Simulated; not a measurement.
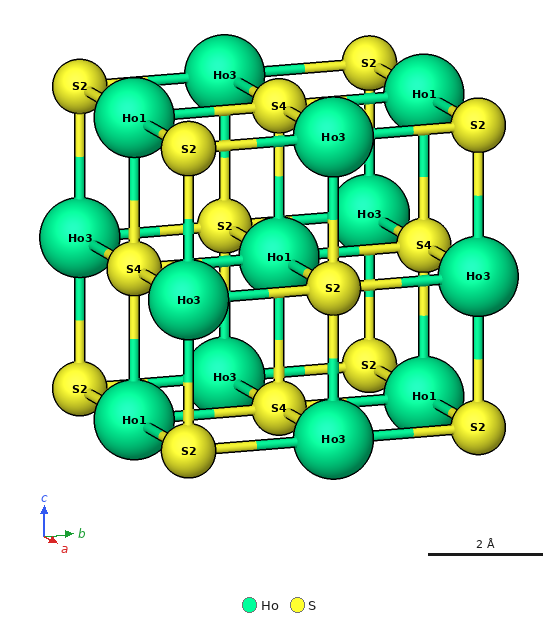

*The structure (ball-and-stick view of the cell 2 times as large as that of the calculation, set on its symmetry axes, seen slightly off an axis; atoms are numbered from 1 in the order of the input).*

Near neighbours in the crystal (not all of them lie inside the picture): Ho has 6 S at 2.73 Å; S has 6 Ho at 2.73 Å.

## HoS: single-point calculation

HoS (4 atoms in the cell), computed with DFT PBE, spin-orbit coupling, plane waves, PAW.

The structure was built on a prototype by a generator; it need not be a known phase. The run did not end well. It belongs to a series of runs on one base structure; here: random orbitals: harmonics, high filling. Figures and captions count atoms from 1; the log counts them from 0 in places.

Log:
```
Warning: crystal.symmetry: narrowed to the stabiliser of the occupation matrices — unitary ops 4 → 2, anti-unitary 4 → 2; lowered by the specified shells (site 0, l: f), (site 2, l: f); largest admitted image defect 4.4e-16, smallest excluded 7.0e-1 — at a splitting's scale: the group the occupation matrices' own texture admits
Warning: output.stress: scf.convergence.dr2_threshold = 1e-7 eV (the SCF's general default) is looser than the 4e-10 eV advised for a printed stress (1e-10 eV for each atom of the cell: 4). What an SCF threshold leaves in a stress goes as its square root, and in the free energy as the threshold itself, and one threshold admits the most on a small cell: of the crystals measured, under no hybrid functional and no lock of the moments, on runs that ended without the residual-converged pass, on stresses that held no estimate of that error, the worst erred by over 100 MPa in a component at 1e-7 eV an atom and by under 5 at 1e-10. Set scf.convergence.dr2_threshold to 4e-10 eV or tighter. The threshold is an SCF's pass mark: one that does not reach it within its budget of iterations ends unconverged, or closes short of it on a stop that the run arms, and scf.convergence.dr2_threshold's page says what that costs each kind of run
basis.fft_grid_basis auto: the FFT boxes are laid along the combinations [[1, 0, 0], [-1, 1, 0], [0, -1, 1]] of the cell's own vectors, 3.862, 5.461 and 3.862 Å long. The dense box has 27×40×27 points. Along the cell's own vectors, as sized, it would have 27×45×54, 2.25 times as many. basis.fft_grid_basis: typed keeps the cell's own vectors: state it where this run's energies or levels are differenced outside the engine with another run's, or held beside a run that keeps those vectors. Those combinations have planes normal to reciprocal vector 3, as the cell's own vectors have. Each planar average written beside output.write_density, output.write_potential has a row for each plane of the box: 27. The volumetric files lie along those combinations, not along the cell's own vectors: a cube or XSF file states them, and fields.json those of NumPy files.
Ho: projections on atomic orbitals take those of the free atom [Kr 4d10] 4f11 5s2 5p6 5d0 6s2, of charge +0.00 (hamiltonian.pseudopotentials.projection_atoms); the dataset's partial waves leave at most 4.4e-4 of an orbital's norm unspanned inside its sphere
S: projections on atomic orbitals take those of the free atom [Ne] 3s2 3p4, of charge +0.00 (hamiltonian.pseudopotentials.projection_atoms); the dataset's partial waves leave at most 1.5e-11 of an orbital's norm unspanned inside its sphere
band count auto-derived: 72, from the close of a first SCF at 66 (N_el = 54.0; filled up to band 54; 66 by the electrons, moments and atoms)
Engine: dft, aarch64-unknown-linux-gnu
Pseudopotentials: kind: paw_fr
Pseudopotential: Ho, paw_fr, valence charge 21, recommended cutoff 420 eV (normal), Ho.paw#standard-fr
Pseudopotential: S, paw_fr, valence charge 6, recommended cutoff 420 eV (normal), S.paw#standard-fr
Functional definition: PBE
  parameter kappa = 0.804
  parameter beta = 0.06672455060314922
  exchange = pbe_x(kappa = kappa, mu = beta*pi^2/3)
  correlation = pbe_c(beta = beta)
Crystal: 4 atoms, lattice volume = 81.430 Å³
Basis set: ecut = 420 eV, 1611 PW (Γ), FFT grids on a1, −a1+a2, −a2+a3, exchange–correlation on 54×80×54 points (8 copies of the dense FFT grid, shifted against one another)
Bands: 66, of which v1, the nominal top of the filled ones, is band 54 counted from 1 (53 counted from 0)
Symmetry: 2 space group operations + 2 with time reversal
k-points: 112 of 216
Projection manifold: j_resolved (fully-relativistic pseudo-atomic orbitals)
Non-local potential: Ho, projectors of the file, l = 0: 3, l = 1: 4, l = 2: 4, l = 3: 6
Non-local potential: S, projectors of the file, l = 0: 2, l = 1: 4, l = 2: 4
PAW form: soft (Blöchl's): semilocal exchange-correlation on the pseudo side does not see the compensation charge
PAW one-centre angular grid: Ho, 590 points (default); XC on 64 Gauss nodes
PAW one-centre angular grid: S, 110 points (default); XC on 64 Gauss nodes
Initial density: superposition of atomic densities (chi_scale 0.1, normalization cell, long waves kept (reshape's long-wave potential 0.00 eV rms))
Starting moments: Σ|m| = 8 μB on 2 of 4 sites
Initial wavefunctions: pseudopotential atomic-orbital guess
Functional: x = pbe(κ = 0.804, μ = 0.2195149727645171), c = pbe(β = 0.06672455060314922)
SCF iter   1: F=—  HF=-24470.770396 eV  |F-HF|=—  |Δ(HF+E_count)|=         —  Δρ=1.48e-1  dr2=2.01e0  dr2_m=1.22e1  ethr=3.10e-3  |M|=3.73e-15 ∫|m|=8.49e0 μB  |m|>n=0.0e0 m-floor=0.0e0 τ_xc=2.1e-15 mc-row=0.0e0 uncertified=2  β_m=1.00  ⟨swp⟩=10.1  Hψ=40158  notcnv=0  defer=62
preconditioner: auto → Resta (q_TF=auto, 2.548 Å⁻¹)  ε∞=4.7  [insulator: Δε(μ)=0.098 eV  Ē_g=15.123 eV  σ=0.050 eV  W_gap=0.70  n_scr=20 (ndim 8)  ℏωp=29.1 eV  f_vac=0.000  D(μ)=1.45/eV (n_scr^D=6)  ε∞_Penn≈4.7]
spin=Noncollinear: Resta preconditioning applied to the charge; magnetization (m_x, m_y, m_z) channels mix plain (no charge-response kernel on spin).
SCF iter   2: F=—  HF=-24468.237835 eV  |F-HF|=—  |Δ(HF+E_count)|=    2.53e0  Δρ=5.10e-2  dr2=6.66e-1  dr2_m=8.80e-2  ethr=3.10e-3  |M|=3.57e-15 ∫|m|=8.36e0 μB  |m|>n=0.0e0 m-floor=0.0e0 τ_xc=2.1e-2 mc-row=0.0e0  β_m=0.30  ⟨swp⟩=3.7  Hψ=16853  notcnv=0  defer=694
SCF iter   3: F=—  HF=-24470.635361 eV  |F-HF|=—  |Δ(HF+E_count)|=    2.40e0  Δρ=1.47e-2  dr2=4.79e-2  dr2_m=5.84e-2  ethr=1.23e-3  |M|=3.56e-15 ∫|m|=8.34e0 μB  |m|>n=0.0e0 m-floor=0.0e0 τ_xc=1.3e-2 mc-row=0.0e0  β_m=1.00  ⟨swp⟩=4.3  Hψ=15759  notcnv=0  defer=739
SCF iter   4: F=—  HF=-24471.586684 eV  |F-HF|=—  |Δ(HF+E_count)|=   9.51e-1  Δρ=5.68e-3  dr2=9.97e-3  dr2_m=3.35e-4  ethr=8.88e-5  |M|=4.34e-15 ∫|m|=8.30e0 μB  |m|>n=0.0e0 m-floor=0.0e0 τ_xc=8.1e-3 mc-row=0.0e0  β_m=0.30  ⟨swp⟩=5.0  Hψ=21156  notcnv=0  defer=722
SCF iter   5: F=—  HF=-24472.225794 eV  |F-HF|=—  |Δ(HF+E_count)|=   6.39e-1  Δρ=2.81e-3  dr2=1.57e-3  dr2_m=2.75e-4  ethr=1.85e-5  |M|=2.47e-15 ∫|m|=8.29e0 μB  |m|>n=0.0e0 m-floor=0.0e0 τ_xc=5.9e-3 mc-row=0.0e0  β_m=0.30  ⟨swp⟩=4.2  Hψ=18603  notcnv=0  defer=724
SCF iter   6: F=—  HF=-24472.524045 eV  |F-HF|=—  |Δ(HF+E_count)|=   2.98e-1  Δρ=1.35e-3  dr2=5.66e-4  dr2_m=4.00e-4  ethr=2.91e-6  |M|=3.46e-15 ∫|m|=8.29e0 μB  |m|>n=0.0e0 m-floor=0.0e0 τ_xc=4.6e-3 mc-row=0.0e0  β_m=0.30  ⟨swp⟩=4.2  Hψ=19942  notcnv=0  defer=703
Mixer restart at iter 6: flushing history
spin-set hold released at iteration 6 (site moments contracting): the magnetisation degrees of freedom join the quasi-Newton model from the next iteration; the mixer history was flushed
SCF iter   7: F=—  HF=-24472.674971 eV  |F-HF|=—  |Δ(HF+E_count)|=   1.51e-1  Δρ=1.19e-3  dr2=4.50e-4  dr2_m=4.92e-4  ethr=1.05e-6  |M|=3.46e-15 ∫|m|=8.28e0 μB  |m|>n=0.0e0 m-floor=0.0e0 τ_xc=3.9e-3 mc-row=0.0e0  β_m=0.65  ⟨swp⟩=4.2  Hψ=17223  notcnv=0  defer=708
SCF iter   8: F=—  HF=-24472.825831 eV  |F-HF|=—  |Δ(HF+E_count)|=   1.51e-1  Δρ=4.75e-4  dr2=1.90e-5  dr2_m=1.25e-4  ethr=8.33e-7  |M|=2.92e-15 ∫|m|=8.27e0 μB  |m|>n=0.0e0 m-floor=0.0e0 τ_xc=2.7e-3 mc-row=0.0e0  β_m=0.77  ⟨swp⟩=4.3  Hψ=21918  notcnv=0  defer=696
SCF iter   9: F=—  HF=-24472.825858 eV  |F-HF|=—  |Δ(HF+E_count)|=   2.64e-5  Δρ=2.91e-4  dr2=4.87e-5  dr2_m=2.62e-6  ethr=3.52e-8  |M|=2.63e-15 ∫|m|=8.27e0 μB  |m|>n=0.0e0 m-floor=0.0e0 τ_xc=2.7e-3 mc-row=0.0e0  β_m=0.72  ⟨swp⟩=4.4  Hψ=22060  notcnv=0  defer=692
SCF iter  10: F=—  HF=-24472.825797 eV  |F-HF|=—  |Δ(HF+E_count)|=   6.10e-5  Δρ=1.12e-4  dr2=7.23e-6  dr2_m=1.25e-6  ethr=3.52e-8  |M|=3.65e-15 ∫|m|=8.27e0 μB  |m|>n=0.0e0 m-floor=0.0e0 τ_xc=2.7e-3 mc-row=0.0e0  β_m=0.65  ⟨swp⟩=4.1  Hψ=19156  notcnv=0  defer=692
SCF iter  11: F=—  HF=-24472.825788 eV  |F-HF|=—  |Δ(HF+E_count)|=   8.83e-6  Δρ=3.82e-5  dr2=8.33e-7  dr2_m=1.18e-7  ethr=1.34e-8  |M|=3.46e-15 ∫|m|=8.27e0 μB  |m|>n=0.0e0 m-floor=0.0e0 τ_xc=2.7e-3 mc-row=0.0e0  β_m=0.82  ⟨swp⟩=4.0  Hψ=18389  notcnv=0  defer=692
SCF iter  12: F=—  HF=-24472.825787 eV  |F-HF|=—  |Δ(HF+E_count)|=   7.45e-7  Δρ=6.45e-6  dr2=2.82e-8  dr2_m=2.64e-9  ethr=1.54e-9  |M|=3.08e-15 ∫|m|=8.27e0 μB  |m|>n=0.0e0 m-floor=0.0e0 τ_xc=2.7e-3 mc-row=0.0e0  β_m=0.82  ⟨swp⟩=4.0  Hψ=17785  notcnv=0  defer=692
Mixer restart at iter 12: flushing history
SCF iter  13: F=—  HF=-24481.985459 eV  |F-HF|=—  |Δ(HF+E_count)|=         —  Δρ=1.83e-1  dr2=1.91e1  dr2_m=6.83e0  ethr=5.23e-11  |M|=2.58e-15 ∫|m|=5.89e0 μB  |m|>n=0.0e0 m-floor=0.0e0 τ_xc=2.7e-3 mc-row=0.0e0  β_m=0.82  ⟨swp⟩=21.6  Hψ=104754  notcnv=0  defer=711
SCF iter  14: F=—  HF=-24550.989454 eV  |F-HF|=—  |Δ(HF+E_count)|=    6.90e1  Δρ=1.25e0  dr2=1.01e3  dr2_m=1.97e0  ethr=5.23e-11  |M|=2.38e-15 ∫|m|=5.99e0 μB  |m|>n=0.0e0 m-floor=0.0e0 τ_xc=4.4e-3 mc-row=0.0e0  β_m=0.02  ⟨swp⟩=40.2  Hψ=217318  notcnv=45  defer=457  recentre
SCF iter  15: F=—  HF=-24482.105158 eV  |F-HF|=—  |Δ(HF+E_count)|=    6.89e1  Δρ=1.85e-1  dr2=1.97e1  dr2_m=6.62e0  ethr=5.23e-11  |M|=1.78e-15 ∫|m|=5.86e0 μB  |m|>n=0.0e0 m-floor=0.0e0 τ_xc=2.7e-3 mc-row=0.0e0  β_m=0.01  ⟨swp⟩=20.1  Hψ=122521  notcnv=0  defer=518
SCF iter  16: F=—  HF=-24481.403038 eV  |F-HF|=—  |Δ(HF+E_count)|=   7.02e-1  Δρ=1.76e-1  dr2=1.76e1  dr2_m=6.37e0  ethr=5.23e-11  |M|=2.49e-15 ∫|m|=5.91e0 μB  |m|>n=0.0e0 m-floor=0.0e0 τ_xc=2.8e-3 mc-row=0.0e0  β_m=0.01  ⟨swp⟩=10.7  Hψ=56050  notcnv=0  defer=551
```

The run was set up as follows.

The input:
```yaml
crystal:
  lattice:
    - [0.0, 2.73050007, 2.73050007]
    - [5.46100014, 2.73050007, 2.73050007]
    - [5.46100014, 5.46100014, 0.0]
  atoms:
    - { symbol: Ho, position: [0.5, 0.5, 0.0], spin: 4.0, spin_axis: [0.57735, 0.57735, 0.57735] }
    - { symbol: S, position: [0.0, 0.0, 0.0] }
    - { symbol: Ho, position: [0.5, 0.5, 0.5], spin: 4.0, spin_axis: [-0.57735, -0.57735, -0.57735] }
    - { symbol: S, position: [0.0, 0.0, 0.5] }
basis:
  ecutwfc: 420
  ecutrho_ratio: 4
kpoints:
  mp_grid: { grid: [6, 6, 6] }
hamiltonian:
  xc: pbe
  hubbard:
    sites:
      - { site: 0, l: f, u_eff: 0.0, starting_ns: [{ occupation_matrix: s0 }] }
      - { site: 2, l: f, u_eff: 0.0, starting_ns: [{ occupation_matrix: s2 }] }
    occupation_matrices:
      s0:
        spinor_matrix:
          - [[0.76924, 0.0], [0.0, 0.0], [0.0, 0.0], [0.0, 0.0], [0.0, 0.0], [0.0, 0.0], [0.0, 0.0], [0.27424, -0.27424], [0.0, 0.0], [0.0, 0.0], [0.0, 0.0], [0.0, 0.0], [0.0, 0.0], [0.0, 0.0]]
          - [[0.0, 0.0], [0.97, 0.0], [0.0, 0.0], [0.0, 0.0], [0.0, 0.0], [0.0, 0.0], [0.0, 0.0], [0.0, 0.0], [0.0, 0.0], [0.0, 0.0], [0.0, 0.0], [0.0, 0.0], [0.0, 0.0], [0.0, 0.0]]
          - [[0.0, 0.0], [0.0, 0.0], [0.76924, 0.0], [0.0, 0.0], [0.0, 0.0], [0.0, 0.0], [0.0, 0.0], [0.0, 0.0], [0.0, 0.0], [0.27424, -0.27424], [0.0, 0.0], [0.0, 0.0], [0.0, 0.0], [0.0, 0.0]]
          - [[0.0, 0.0], [0.0, 0.0], [0.0, 0.0], [0.97, 0.0], [0.0, 0.0], [0.0, 0.0], [0.0, 0.0], [0.0, 0.0], [0.0, 0.0], [0.0, 0.0], [0.0, 0.0], [0.0, 0.0], [0.0, 0.0], [0.0, 0.0]]
          - [[0.0, 0.0], [0.0, 0.0], [0.0, 0.0], [0.0, 0.0], [0.76924, 0.0], [0.0, 0.0], [0.0, 0.0], [0.0, 0.0], [0.0, 0.0], [0.0, 0.0], [0.0, 0.0], [0.27424, -0.27424], [0.0, 0.0], [0.0, 0.0]]
          - [[0.0, 0.0], [0.0, 0.0], [0.0, 0.0], [0.0, 0.0], [0.0, 0.0], [0.76924, 0.0], [0.0, 0.0], [0.0, 0.0], [0.0, 0.0], [0.0, 0.0], [0.0, 0.0], [0.0, 0.0], [0.27424, -0.27424], [0.0, 0.0]]
          - [[0.0, 0.0], [0.0, 0.0], [0.0, 0.0], [0.0, 0.0], [0.0, 0.0], [0.0, 0.0], [0.97, 0.0], [0.0, 0.0], [0.0, 0.0], [0.0, 0.0], [0.0, 0.0], [0.0, 0.0], [0.0, 0.0], [0.0, 0.0]]
          - [[0.27424, 0.27424], [0.0, 0.0], [0.0, 0.0], [0.0, 0.0], [0.0, 0.0], [0.0, 0.0], [0.0, 0.0], [0.22076, 0.0], [0.0, 0.0], [0.0, 0.0], [0.0, 0.0], [0.0, 0.0], [0.0, 0.0], [0.0, 0.0]]
          - [[0.0, 0.0], [0.0, 0.0], [0.0, 0.0], [0.0, 0.0], [0.0, 0.0], [0.0, 0.0], [0.0, 0.0], [0.0, 0.0], [0.97, 0.0], [0.0, 0.0], [0.0, 0.0], [0.0, 0.0], [0.0, 0.0], [0.0, 0.0]]
          - [[0.0, 0.0], [0.0, 0.0], [0.27424, 0.27424], [0.0, 0.0], [0.0, 0.0], [0.0, 0.0], [0.0, 0.0], [0.0, 0.0], [0.0, 0.0], [0.22076, 0.0], [0.0, 0.0], [0.0, 0.0], [0.0, 0.0], [0.0, 0.0]]
          - [[0.0, 0.0], [0.0, 0.0], [0.0, 0.0], [0.0, 0.0], [0.0, 0.0], [0.0, 0.0], [0.0, 0.0], [0.0, 0.0], [0.0, 0.0], [0.0, 0.0], [0.97, 0.0], [0.0, 0.0], [0.0, 0.0], [0.0, 0.0]]
          - [[0.0, 0.0], [0.0, 0.0], [0.0, 0.0], [0.0, 0.0], [0.27424, 0.27424], [0.0, 0.0], [0.0, 0.0], [0.0, 0.0], [0.0, 0.0], [0.0, 0.0], [0.0, 0.0], [0.22076, 0.0], [0.0, 0.0], [0.0, 0.0]]
          - [[0.0, 0.0], [0.0, 0.0], [0.0, 0.0], [0.0, 0.0], [0.0, 0.0], [0.27424, 0.27424], [0.0, 0.0], [0.0, 0.0], [0.0, 0.0], [0.0, 0.0], [0.0, 0.0], [0.0, 0.0], [0.22076, 0.0], [0.0, 0.0]]
          - [[0.0, 0.0], [0.0, 0.0], [0.0, 0.0], [0.0, 0.0], [0.0, 0.0], [0.0, 0.0], [0.0, 0.0], [0.0, 0.0], [0.0, 0.0], [0.0, 0.0], [0.0, 0.0], [0.0, 0.0], [0.0, 0.0], [0.97, 0.0]]
      s2:
        spinor_matrix:
          - [[0.22076, 0.0], [0.0, 0.0], [0.0, 0.0], [0.0, 0.0], [0.0, 0.0], [0.0, 0.0], [0.0, 0.0], [-0.27424, 0.27424], [0.0, 0.0], [0.0, 0.0], [0.0, 0.0], [0.0, 0.0], [0.0, 0.0], [0.0, 0.0]]
          - [[0.0, 0.0], [0.97, 0.0], [0.0, 0.0], [0.0, 0.0], [0.0, 0.0], [0.0, 0.0], [0.0, 0.0], [0.0, 0.0], [0.0, 0.0], [0.0, 0.0], [0.0, 0.0], [0.0, 0.0], [0.0, 0.0], [0.0, 0.0]]
          - [[0.0, 0.0], [0.0, 0.0], [0.22076, 0.0], [0.0, 0.0], [0.0, 0.0], [0.0, 0.0], [0.0, 0.0], [0.0, 0.0], [0.0, 0.0], [-0.27424, 0.27424], [0.0, 0.0], [0.0, 0.0], [0.0, 0.0], [0.0, 0.0]]
          - [[0.0, 0.0], [0.0, 0.0], [0.0, 0.0], [0.97, 0.0], [0.0, 0.0], [0.0, 0.0], [0.0, 0.0], [0.0, 0.0], [0.0, 0.0], [0.0, 0.0], [0.0, 0.0], [0.0, 0.0], [0.0, 0.0], [0.0, 0.0]]
          - [[0.0, 0.0], [0.0, 0.0], [0.0, 0.0], [0.0, 0.0], [0.22076, 0.0], [0.0, 0.0], [0.0, 0.0], [0.0, 0.0], [0.0, 0.0], [0.0, 0.0], [0.0, 0.0], [-0.27424, 0.27424], [0.0, 0.0], [0.0, 0.0]]
          - [[0.0, 0.0], [0.0, 0.0], [0.0, 0.0], [0.0, 0.0], [0.0, 0.0], [0.22076, 0.0], [0.0, 0.0], [0.0, 0.0], [0.0, 0.0], [0.0, 0.0], [0.0, 0.0], [0.0, 0.0], [-0.27424, 0.27424], [0.0, 0.0]]
          - [[0.0, 0.0], [0.0, 0.0], [0.0, 0.0], [0.0, 0.0], [0.0, 0.0], [0.0, 0.0], [0.97, 0.0], [0.0, 0.0], [0.0, 0.0], [0.0, 0.0], [0.0, 0.0], [0.0, 0.0], [0.0, 0.0], [0.0, 0.0]]
          - [[-0.27424, -0.27424], [0.0, 0.0], [0.0, 0.0], [0.0, 0.0], [0.0, 0.0], [0.0, 0.0], [0.0, 0.0], [0.76924, 0.0], [0.0, 0.0], [0.0, 0.0], [0.0, 0.0], [0.0, 0.0], [0.0, 0.0], [0.0, 0.0]]
          - [[0.0, 0.0], [0.0, 0.0], [0.0, 0.0], [0.0, 0.0], [0.0, 0.0], [0.0, 0.0], [0.0, 0.0], [0.0, 0.0], [0.97, 0.0], [0.0, 0.0], [0.0, 0.0], [0.0, 0.0], [0.0, 0.0], [0.0, 0.0]]
          - [[0.0, 0.0], [0.0, 0.0], [-0.27424, -0.27424], [0.0, 0.0], [0.0, 0.0], [0.0, 0.0], [0.0, 0.0], [0.0, 0.0], [0.0, 0.0], [0.76924, 0.0], [0.0, 0.0], [0.0, 0.0], [0.0, 0.0], [0.0, 0.0]]
          - [[0.0, 0.0], [0.0, 0.0], [0.0, 0.0], [0.0, 0.0], [0.0, 0.0], [0.0, 0.0], [0.0, 0.0], [0.0, 0.0], [0.0, 0.0], [0.0, 0.0], [0.97, 0.0], [0.0, 0.0], [0.0, 0.0], [0.0, 0.0]]
          - [[0.0, 0.0], [0.0, 0.0], [0.0, 0.0], [0.0, 0.0], [-0.27424, -0.27424], [0.0, 0.0], [0.0, 0.0], [0.0, 0.0], [0.0, 0.0], [0.0, 0.0], [0.0, 0.0], [0.76924, 0.0], [0.0, 0.0], [0.0, 0.0]]
          - [[0.0, 0.0], [0.0, 0.0], [0.0, 0.0], [0.0, 0.0], [0.0, 0.0], [-0.27424, -0.27424], [0.0, 0.0], [0.0, 0.0], [0.0, 0.0], [0.0, 0.0], [0.0, 0.0], [0.0, 0.0], [0.76924, 0.0], [0.0, 0.0]]
          - [[0.0, 0.0], [0.0, 0.0], [0.0, 0.0], [0.0, 0.0], [0.0, 0.0], [0.0, 0.0], [0.0, 0.0], [0.0, 0.0], [0.0, 0.0], [0.0, 0.0], [0.0, 0.0], [0.0, 0.0], [0.0, 0.0], [0.97, 0.0]]
    ns_hold: until_converged
scf:
  occupations: { method: gaussian, width: 0.05 }
  lower_state_search: "off"
  max_iter: 150
output:
  forces: true
  stress: true
  eigenvalues: true
  populations: true
  hubbard: { sites: [{ site: 0, l: f }, { site: 2, l: f }] }
  write_density: true
  write_potential: true
  elf: true
  volumetric_format: npy
magnetization:
  noncollinear: true
  spin_orbit: true
```

Run as:
```bash
dft run input.yaml --threads 4 --pin off --max-ram 6144MiB --backend cpu --events-out ev --progress --plain --runs-dir out
```

What the run reported:

- outcome: stopped at the time limit
- space group (tolerance 0.01 Å): Fm-3m (225)
- hardware: 4 threads of Arm Neoverse V2, 24 GiB of memory available, shared host
- wall time: 4 min (CPU time 16 min)
- peak memory: 1.9 GiB

What went wrong:

The run was cut off by its time limit, so the output is incomplete. Warnings of the run: the SCF threshold is looser than advised for the printed stress; the occupation matrices lower the symmetry.
